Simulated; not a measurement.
GdPd₃: density-of-states calculation (part 2 of 2)

Continued. System: GdPd₃ (4 atoms in the cell). Method: DFT PBE+U by linear response, scalar-relativistic, plane waves, PAW, spin-polarised; cutoff 420 eV, 6×6×6 k-mesh, Gaussian smearing of 0.05 eV, collinear spins. It belongs to a series of runs on one base structure; here: U by linear-response.

Geometry of the input (Å; fractional positions):
```
4.0800  0.0000  0.0000
0.0000  4.0800  0.0000
0.0000  0.0000  4.0800
Gd 0.0000  0.0000  0.0000
Pd 0.0000  0.5000  0.5000
Pd 0.5000  0.5000  0.0000
Pd 0.5000  0.0000  0.5000
```

**The program's output, continued**
```
SCF iter   1: F=—  HF=-30277.948778 eV  |F-HF|=—  |Δ(HF+E_count)|=         —  Δρ=5.97e-1 (↑3.06e-1 ↓5.97e-1)  dr2=7.92e2  dr2_m=2.25e1  M=1.051 μB ∫|m|=1.534 μB  β_m=0.30  ethr=3.10e-3  ⟨swp⟩=6.3  Hψ=6720  notcnv=0
preconditioner: auto → Kerker (q_TF=auto, 2.755 Å⁻¹)  [metal: Δε(μ)=0.018 eV  Ē_g=9.373 eV  σ=0.050 eV  W_gap=0.20  n_scr=26 (ndim 8)  ℏωp=30.6 eV  f_vac=0.000  D(μ)=5.56/eV (n_scr^D=80)]
spin=Collinear: Kerker preconditioning applied to the charge; magnetization (m = ρ↑ − ρ↓) channel mixes plain (no charge-response kernel on spin).
SCF iter   2: F=—  HF=-30348.587678 eV  |F-HF|=—  |Δ(HF+E_count)|=    7.06e1  Δρ=6.07e-1 (↑6.07e-1 ↓3.52e-1)  dr2=6.16e2  dr2_m=1.20e1  M=0.778 μB ∫|m|=0.802 μB  β_m=0.30  ethr=3.10e-3  ⟨swp⟩=8.0  Hψ=6203  notcnv=0  defer=189
SCF iter   3: F=—  HF=-30251.804158 eV  |F-HF|=—  |Δ(HF+E_count)|=    9.68e1  Δρ=3.16e-1 (↑1.15e-1 ↓3.16e-1)  dr2=2.51e1  dr2_m=2.84e1  M=6.260 μB ∫|m|=6.374 μB  β_m=1.00  ethr=3.10e-3  ⟨swp⟩=4.5  Hψ=5255  notcnv=0  defer=132
SCF iter   4: F=—  HF=-30244.092464 eV  |F-HF|=—  |Δ(HF+E_count)|=    7.71e0  Δρ=7.45e-2 (↑7.45e-2 ↓6.71e-2)  dr2=1.07e0  dr2_m=2.96e0  M=7.175 μB ∫|m|=7.178 μB  β_m=1.00  ethr=3.10e-3  ⟨swp⟩=4.8  Hψ=5214  notcnv=0  defer=114
SCF iter   5: F=—  HF=-30246.746285 eV  |F-HF|=—  |Δ(HF+E_count)|=    2.65e0  Δρ=2.20e-2 (↑1.97e-2 ↓2.20e-2)  dr2=1.87e-1  dr2_m=2.20e-1  M=7.266 μB ∫|m|=7.320 μB  β_m=0.30  ethr=1.49e-3  ⟨swp⟩=2.8  Hψ=2973  notcnv=0  defer=112
Mixer restart at iter 5: flushing history
spin-set hold released at iteration 5 (site moments contracting): the magnetisation degrees of freedom join the quasi-Newton model from the next iteration; the mixer history was flushed
SCF iter   6: F=—  HF=-30250.494542 eV  |F-HF|=—  |Δ(HF+E_count)|=    3.75e0  Δρ=1.43e-2 (↑1.12e-2 ↓1.43e-2)  dr2=6.54e-2  dr2_m=8.73e-2  M=7.270 μB ∫|m|=7.337 μB  β_m=0.64  ethr=2.59e-4  ⟨swp⟩=2.6  Hψ=3600  notcnv=0  defer=111
SCF iter   7: F=—  HF=-30253.827743 eV  |F-HF|=—  |Δ(HF+E_count)|=    3.33e0  Δρ=2.19e-3 (↑1.22e-3 ↓2.19e-3)  dr2=3.15e-3  dr2_m=9.67e-4  M=7.280 μB ∫|m|=7.371 μB  β_m=0.61  ethr=9.08e-5  ⟨swp⟩=3.6  Hψ=3674  notcnv=0  defer=111
SCF iter   8: F=—  HF=-30253.826478 eV  |F-HF|=—  |Δ(HF+E_count)|=   1.26e-3  Δρ=1.55e-3 (↑1.55e-3 ↓9.73e-4)  dr2=1.97e-3  dr2_m=6.96e-4  M=7.274 μB ∫|m|=7.370 μB  β_m=0.60  ethr=4.37e-6  ⟨swp⟩=2.5  Hψ=3462  notcnv=0  defer=111
SCF iter   9: F=—  HF=-30253.826137 eV  |F-HF|=—  |Δ(HF+E_count)|=   3.40e-4  Δρ=6.51e-4 (↑6.51e-4 ↓5.70e-4)  dr2=6.02e-4  dr2_m=1.24e-4  M=7.277 μB ∫|m|=7.375 μB  β_m=0.80  ethr=2.74e-6  ⟨swp⟩=2.1  Hψ=2757  notcnv=0  defer=111
SCF iter  10: F=—  HF=-30253.826166 eV  |F-HF|=—  |Δ(HF+E_count)|=   2.85e-5  Δρ=3.50e-4 (↑2.44e-4 ↓3.50e-4)  dr2=2.23e-4  dr2_m=4.04e-6  M=7.274 μB ∫|m|=7.377 μB  β_m=0.75  ethr=8.37e-7  ⟨swp⟩=2.1  Hψ=2750  notcnv=0  defer=111
SCF iter  11: F=—  HF=-30253.826136 eV  |F-HF|=—  |Δ(HF+E_count)|=   2.99e-5  Δρ=8.55e-5 (↑8.55e-5 ↓6.97e-5)  dr2=2.05e-5  dr2_m=6.42e-7  M=7.275 μB ∫|m|=7.379 μB  β_m=0.87  ethr=3.10e-7  ⟨swp⟩=2.0  Hψ=2784  notcnv=0  defer=111
SCF iter  12: F=—  HF=-30253.826137 eV  |F-HF|=—  |Δ(HF+E_count)|=   1.16e-6  Δρ=2.29e-5 (↑2.29e-5 ↓1.78e-5)  dr2=2.24e-6  dr2_m=2.16e-8  M=7.275 μB ∫|m|=7.380 μB  β_m=0.94  ethr=2.85e-8  ⟨swp⟩=2.2  Hψ=2819  notcnv=0  defer=111
SCF iter  13: F=—  HF=-30253.826137 eV  |F-HF|=—  |Δ(HF+E_count)|=   3.03e-7  Δρ=7.20e-6 (↑5.33e-6 ↓7.20e-6)  dr2=1.52e-7  dr2_m=4.19e-9  M=7.275 μB ∫|m|=7.380 μB  β_m=0.97  ethr=3.11e-9  ⟨swp⟩=2.0  Hψ=2684  notcnv=0  defer=111
SCF iter  14: F=-30253.826137 eV  HF=-30253.826137 eV  |F-HF|=3.69e-9  |Δ(HF+E_count)|=   5.63e-8  Δρ=1.60e-6 (↑1.23e-6 ↓1.60e-6)  dr2=6.58e-9  dr2_m=4.66e-11  M=7.275 μB ∫|m|=7.380 μB  ethr=1.39e-10  ⟨swp⟩=15.6  Hψ=13254  notcnv=0
SCF 2 converged in 14 iterations: F = -30253.826137 eV  dr2 = 6.58e-9
SCF converged after 14 iterations
Magnetization: 7.2746 μB (39.6373 up, 32.3627 down)
Absolute magnetization: 7.3840 μB (∫|ρ↑−ρ↓|, with the PAW one-centre terms)
Spin contamination: 0.0378 ħ² per cell (⟨S²⟩ above its minimum at these occupations)
Per-site moments (μB) at R_I (Å): [(7.043502024755215, 1.1900600585827537), (0.004761486344769208, 1.1900600585827537), (0.004761486344769697, 1.1900600585827537), (0.004761486344768325, 1.1900600585827537)]
Free energy (F): -30253.826137 eV
Harris-Foulkes:  -30253.826137 eV  (|F-HF|=3.69e-9)
Internal energy: -30253.822076 eV  (E = F + TS)
E sigma→0 (E₀):  -30253.824106 eV
Entropy (-TS):   -0.004061 eV (-1.015 meV/atom)
Fermi energy:    18.861793 eV
--- Per-component energies (eV) ---
  E_band       = -374.819998
  E_kinetic    = 1957.648828
  E_local      = -7171.694212  (includes V_loc(G=0)·N_el)
  E_nonlocal   = 936.631556
  E_hartree    = 2954.201467
  E_xc         = -744.658860
  E_vxc        = -894.867408  (∫ρ·V_xc dr)
  E_hubbard    = 0.125933  (on-site DFT+U / exact-exchange correction)
  E_vhub       = -16.784494  (the Hubbard potential's part of the band-sum identity)
  E_paw        = -17700.480474  (= ΣΔE_a)
  E_vpaw       = -1094.162481  (= ΣTr[D̂ρ^β])
  E_aug_tail   = 0.000555  (compensation charges beyond the density's cutoff)
  E_ewald      = -10485.596868
  E_smearing   = -0.004061  (= −TS)
  E_closure    = 0.000000  (closes the sum)
  Σ components = -30253.826137   (vs F -30253.826137, Δ=0.00e0)
--- Forces (eV/Å), atoms counted from 1 ---
  atom   1  Gd    -0.00000000     0.00000000     0.00000000
  atom   2  Pd     0.00000000    -0.00000000    -0.00000000
  atom   3  Pd    -0.00000000    -0.00000000    -0.00000000
  atom   4  Pd     0.00000000    -0.00000000    -0.00000000
  max |Σ_I F_I| component: 8.73e-29 eV/Å
--- Stress (GPa, compression-positive) ---
        7.612968       0.000000       0.000000
        0.000000       7.612968       0.000000
        0.000000       0.000000       7.612968
  P = ⅓ Tr σ = 7.6130 GPa (76.130 kbar)
--- Band table (eV; the first three rows and the last of 40) ---
  k-point 0 ↑: bands = ["-65.0235", "-64.9948", "-64.9948", "-30.8512", "-30.8512", "-30.8512", "-30.7898", "-30.7898", "-30.7898", "-30.6164", "-30.6164", "-30.6164", "-25.4815", "-2.9113", "-2.9113", "-2.9113", "12.4469", "12.4469", "12.4469", "12.4644", "12.4644", "12.4644", "12.4667", "12.5363", "13.9447", "13.9447", "14.3977", "14.4758", "14.4758", "14.4758", "16.5562", "16.5562", "16.5562", "17.8605", "17.8605", "18.3828", "18.8466", "18.8466", "18.8466", "22.4356", "22.4356", "22.7122", "22.7122", "22.7122", "24.9208", "24.9208", "24.9208", "29.7404"]
  k-point 1 ↑: bands = ["-65.0218", "-64.9964", "-64.9948", "-30.8458", "-30.8458", "-30.8447", "-30.7915", "-30.7915", "-30.7901", "-30.6249", "-30.6200", "-30.6200", "-25.4782", "-2.9575", "-2.9161", "-2.9161", "12.4301", "12.4350", "12.4423", "12.4423", "12.4535", "12.4638", "12.4638", "12.8914", "14.1764", "14.1839", "14.5662", "14.6040", "14.6800", "14.6800", "16.4130", "16.6784", "16.6784", "17.7028", "17.8877", "18.2110", "18.3461", "18.3461", "18.8471", "20.7595", "22.2359", "22.3058", "22.3058", "23.3749", "24.8385", "25.4177", "25.4177", "28.4850"]
  k-point 2 ↑: bands = ["-65.0175", "-65.0008", "-64.9950", "-30.8325", "-30.8325", "-30.8299", "-30.7970", "-30.7970", "-30.7907", "-30.6437", "-30.6276", "-30.6276", "-25.4717", "-3.0482", "-2.9257", "-2.9257", "12.3918", "12.4030", "12.4291", "12.4334", "12.4334", "12.4630", "12.4630", "13.8194", "14.6564", "14.7452", "14.9460", "14.9916", "15.2598", "15.2598", "16.0389", "16.8835", "16.8835", "17.3449", "17.4067", "17.4067", "17.6863", "17.9992", "18.7002", "18.8481", "21.3861", "21.3861", "21.8146", "23.3198", "24.6878", "26.8473", "26.8473", "27.4091"]
  k-point 19 ↓: bands = ["-65.0180", "-65.0180", "-65.0180", "-30.8933", "-30.8933", "-30.8933", "-30.8039", "-30.7469", "-30.7469", "-30.7469", "-30.5927", "-30.5927", "-22.3656", "-0.7859", "-0.7859", "-0.7859", "14.2894", "14.2894", "14.2894", "14.6967", "16.0615", "16.0615", "16.0615", "16.7427", "16.7427", "16.7427", "16.9105", "16.9105", "18.5053", "18.5053", "18.5053", "19.6270", "21.3885", "21.3885", "21.3885", "21.7883", "21.7883", "21.7883", "22.5106", "22.5106", "22.5106", "22.6206", "22.6206", "22.6206", "22.6819", "25.6132", "25.6132", "29.5793"]
Occupation matrices written to [file]
--- Löwdin populations: 4 sites ---
  site symbol       q [e]    m [muB]
     0     Gd     19.0908     7.2704
     1     Pd     17.3678    -0.0131
     2     Pd     17.3678    -0.0131
     3     Pd     17.3678    -0.0131
  spilling = 0.011192 (of n_electrons = 72.000000)
--- Occupation matrices: 1 shell (run DFT+U table (all-electron-ortho-atomic); ε = 1.40e-3) ---
  Gd0 f_4F: site group Oh (m-3m)
  Gd0 f_4F up     Tr n = 6.9978  λ = 1.000 1.000 1.000 1.000 1.000 1.000 1.000  [7× z3 0.14 (T1u 0.43) T1u(0.43)]
  Gd0 f_4F dn     Tr n = 0.0503  λ = 0.005 0.005 0.005 0.008 0.009 0.009 0.009  [3× z3 0.33 (T1u 1.00) T1u(1.00) | xyz 1.00 (A2u 1.00) A2u(1.00) | 3× z(x2-y2) 0.33 (T2u 1.00) T2u(1.00)]
  Tr n, λ and their labels are of the run-group-symmetrised matrices; stabiliser: 48 of 96 elements of G0×{1,Θ} (closed), max defect 4.0e-15 at τ = 3.0e-4
```

**File populations.tsv**
```
# site	symbol	l	j	q_up	q_dn
# orbitals = lowdin
# n_electrons = 72.000000
# spilling = 0.011192
# projection_atom_Gd: [Kr 4d10] 4f7 5s2 5p6 5d1 6s2
# projection_atom_Pd: [Ar 3d10] 4s2 4p6 4d10
0	Gd	0_5S	-	0.993107	0.993899
0	Gd	0_6S	-	0.683780	0.627206
0	Gd	1_5P	-	2.995627	2.990258
0	Gd	2_5D	-	1.510201	1.237860
0	Gd	3_4F	-	6.997904	0.060967
1	Pd	0_4S	-	0.994435	0.993555
1	Pd	1_4P	-	2.994275	2.992972
1	Pd	2_4D	-	4.688635	4.703929
2	Pd	0_4S	-	0.994435	0.993555
2	Pd	1_4P	-	2.994275	2.992972
2	Pd	2_4D	-	4.688635	4.703929
3	Pd	0_4S	-	0.994435	0.993555
3	Pd	1_4P	-	2.994275	2.992972
3	Pd	2_4D	-	4.688635	4.703929
```

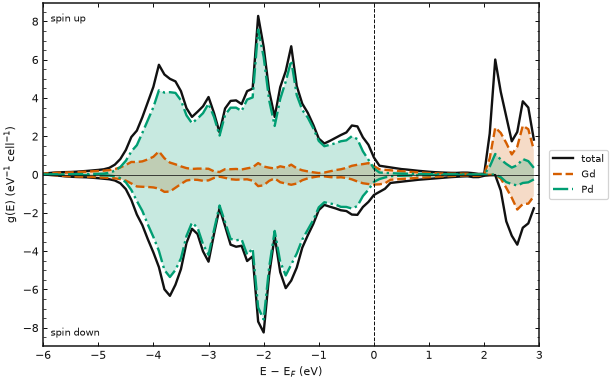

Figure 1. Density of states (projected on Löwdin-orthogonalised atomic shells), with energies from the Fermi level. There are states at the Fermi level: a metal at this level of theory.

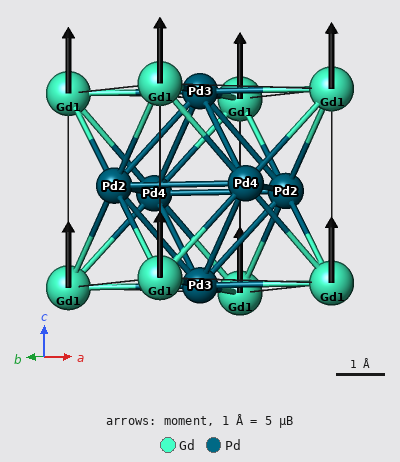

Figure 2. Magnetic moments of the sites as black arrows (ball-and-stick view of the cell of the calculation, seen at an oblique angle; atoms are numbered from 1 in the order of the input); small moments hardly show. The run is collinear, so the axis drawn is arbitrary. Site moments: Gd1 (7.04 μB). They are counted near the atoms and needn't add up to the moment of the cell.

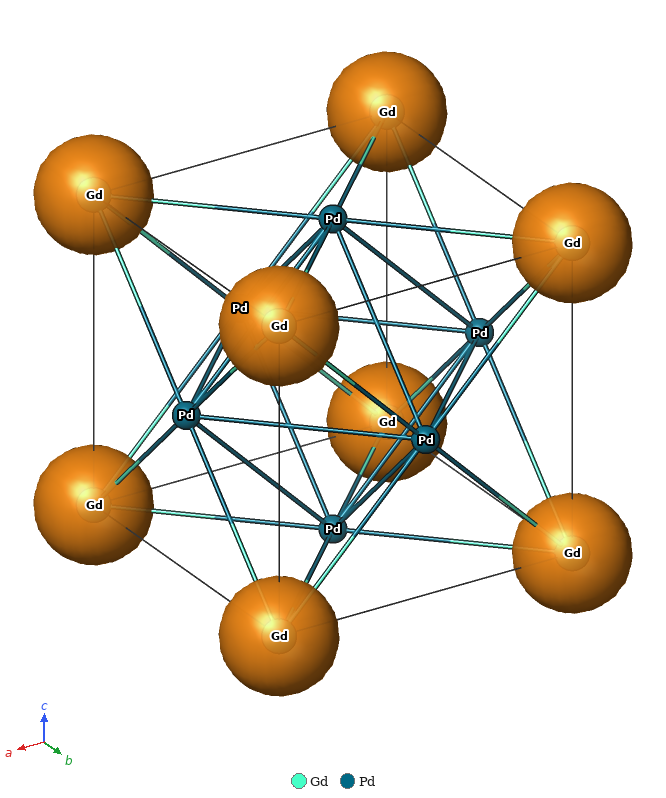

Figure 3. Isosurfaces of the spin density (up minus down) at +1 (orange) and −1 e/Å³ (purple), seen at an oblique angle. Sticks mark near contacts. The outline is the cell set on symmetry axes. The cell of the calculation (4 atoms) carries 7.3 μB net. Only one sign reaches the isovalue. The fields are those of the smooth PAW valence density.

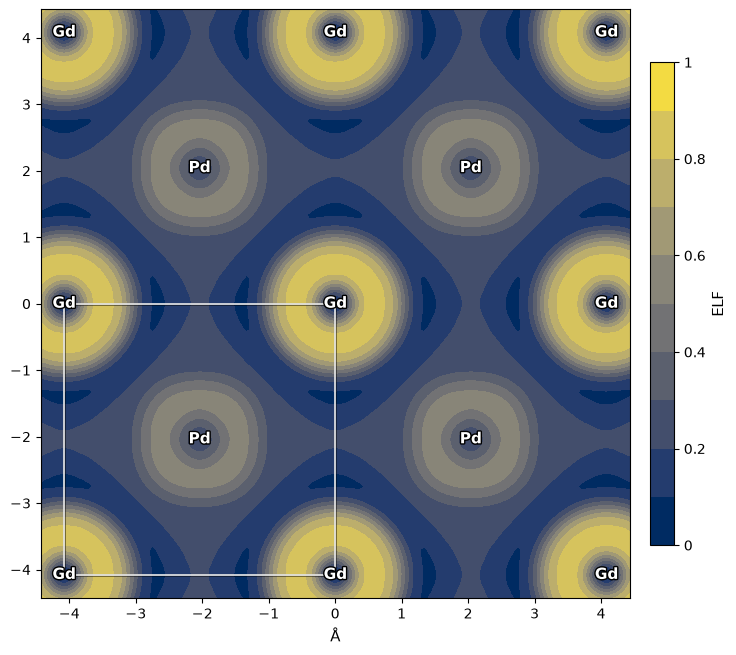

Figure 4. ELF on the (001) plane of the conventional cell. The section cuts through Gd and Pd sites. Gd–Pd (2.88 Å): the ELF is about 0.15 at the midpoint; no shared electron pair. The strong features right at Gd and Pd lie inside the PAW spheres (semicore, d or f shells) and say nothing about bonding.

Run time: the run behind this (4 atoms in its input) took 34 s of wall time on 4 threads of Intel Xeon Platinum 8375C (Ice Lake), with a peak memory of 0.88 GiB. Launch command: `dft run input.yaml --threads 4 --pin off --max-ram 6144MiB --backend cpu --events-out ev --progress --plain --runs-dir out`. The host was shared, so the time is rough. The program was a development build.
